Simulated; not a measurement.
Input of the run:

```
crystal:
  lattice:
    - [6.895127, 0.0, 0.0]
    - [0.0, 3.972415, 0.0]
    - [-0.0001334, 0.0, 7.1313929]
  atoms:
    - { symbol: Zr, position: [0.5, 0.5, 0.0] }
    - { symbol: Hf, position: [0.0, 0.0, 0.0] }
    - { symbol: Te, position: [0.165029, 0.5, 0.750307] }
    - { symbol: Te, position: [0.669211, 0.0, 0.749114] }
    - { symbol: Te, position: [0.834971, 0.5, 0.249693] }
    - { symbol: Te, position: [0.330789, 0.0, 0.250886] }
basis:
  ecutwfc: 500
kpoints:
  mp_grid: { grid: [6, 10, 6] }
  band_path:
    path:
      - [0.0, 0.0, 0.0]
      - [0.0, 0.5, 0.0]
      - [0.0, 0.5, 0.5]
      - [0.0, 0.0, 0.5]
      - [0.0, 0.0, 0.0]
      - [-0.5, 0.0, 0.5]
      - [-0.5, 0.5, 0.5]
      - [0.0, 0.5, 0.0]
      - [-0.5, 0.5, 0.0]
      - [-0.5, 0.0, 0.0]
      - [0.0, 0.0, 0.0]
    npoints: 14
hamiltonian:
  xc: r2scan
scf:
  occupations: { method: gaussian, width: 0.1 }
  n_extra_bands: 15
output:
  forces: true
  stress: true
  eigenvalues: true
  populations: true
  dos: { projected: true, de: 0.02, nscf_kmesh: { grid: [8, 12, 8] } }
  bader: true
  write_density: true
  write_potential: true
  elf: true
  volumetric_format: npy
```

Launched with:
```bash
dft run input.yaml --threads 4 --pin off --max-ram 8192MiB --backend cpu --events-out ev --progress --plain --runs-dir out
```

Predict the main features of the band structure and density of states. The path is Γ–Z–D–B–Γ–A–E–Z–C2–Y2–Γ.

A metal: bands cross the Fermi level along this path. At D the nearest levels lie 1.96 eV below and 1.19 eV above the Fermi level. The density of states at the Fermi level isn't well fixed here: it changes fast, and within 0.3 eV it runs from 0.46 to 2.5 per eV and cell. The tallest peak in the window is at −2.3 eV; by projected weight it is Te (70 %), Zr (15 %) and Hf (15 %).

The structure is an invented one, so it need not be a known or stable phase. Spin-orbit coupling is left out, which matters for Hf.

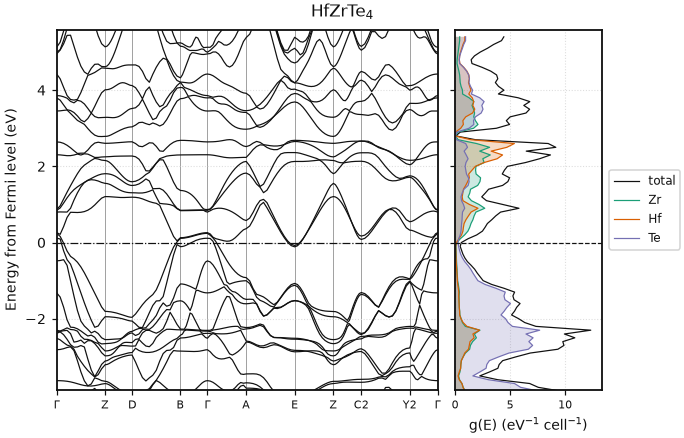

Band structure and density of states. Energies are counted from the Fermi level. The path runs straight from each named point to the next. The partial curves are projected on Löwdin-orthogonalised atomic shells.

The r2SCAN single point behind this (6 atoms in its input) needed 2.5 min of wall time on 4 threads of Arm Neoverse V2, with a peak memory of 2.8 GiB. The host was shared with other jobs. The program was a development build.
